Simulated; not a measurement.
## ScAs: single-point calculation

The run: single-point calculation of ScAs (2 atoms in the cell). Method and program: DFT, PBE, plane waves, PAW, spin-orbit coupling.

The structure was built on a prototype by a generator; it need not be a known phase.

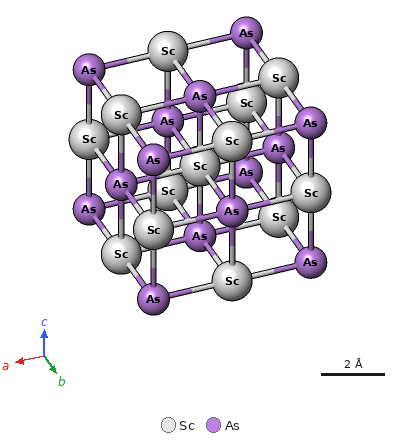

The structure (ball-and-stick view of the cell 4 times as large as that of the calculation, set on its symmetry axes, seen at an oblique angle). An atom can appear more than once, as a periodic image.

Input:
```yaml
crystal:
  lattice:
    - [0.0, 2.7417387849, 2.7417387849]
    - [2.7417387849, 0.0, 2.7417387849]
    - [2.7417387849, 2.7417387849, 0.0]
  atoms:
    - { symbol: Sc, position: [0.5, 0.5, 0.5] }
    - { symbol: As, position: [0.0, 0.0, 0.0] }
basis:
  ecutwfc: "520 ev"
  ecutrho_ratio: 4
kpoints:
  mp_grid: { grid: [10, 10, 10] }
hamiltonian:
  xc: pbe
scf:
  occupations: { method: gaussian, width: 0.05 }
  max_iter: 100
output:
  forces: true
  stress: true
magnetization:
  noncollinear: true
  spin_orbit: true
```

Machine: 4 threads of Intel Xeon @ 2.50GHz (Skylake/Cascade Lake), 32 GiB of memory available, shared host.

Launch command:
```bash
dft run input.yaml --threads 4 --pin off --max-ram 7168MiB --backend cpu --events-out ev --progress --plain --runs-dir out
```

Log:
```
Error: YAML parse error: error: line 10 column 12: unknown unit factor `ev` — a unit is read by its exact case: `eV` is a unit here, `ev` is not
  --> <input>:10:12
   |
 8 |     - { symbol: As, position: [0.0, 0.0, 0.0] }
 9 | basis:
10 |   ecutwfc: "520 ev"
   |            ^ unknown unit factor `ev` — a unit is read by its exact case: `eV` is a unit here, `ev` is not
11 |   ecutrho_ratio: 4
12 | kpoints:
   |
```

What the run reported:

```tsv
quantity	value
outcome	refused by the program
space group (tolerance 0.01 Å)	Fm-3m (225)
```

A setting was made wrong on purpose: a cutoff in the wrong unit (`basis.ecutwfc`). The program refused the input: “YAML parse error: error: line 10 column 12: unknown unit factor `ev` — a unit is read by its exact case: `eV` is a unit here, `ev` is not --> <input>:10:12 | 8 | - { symbol: As, position: [0.0, 0.0, 0.0] } 9 | basis: 10 | ecutwfc: "520 ev" | ^ unknown unit factor `ev` — a unit is read by its exact case: `eV` is a unit …”

Run time: the run behind this (2 atoms in its input) lasted 0.03 s of wall time on 4 threads of Intel Xeon Platinum 8259CL (Skylake/Cascade Lake). The machine was shared, and the program was a development build.
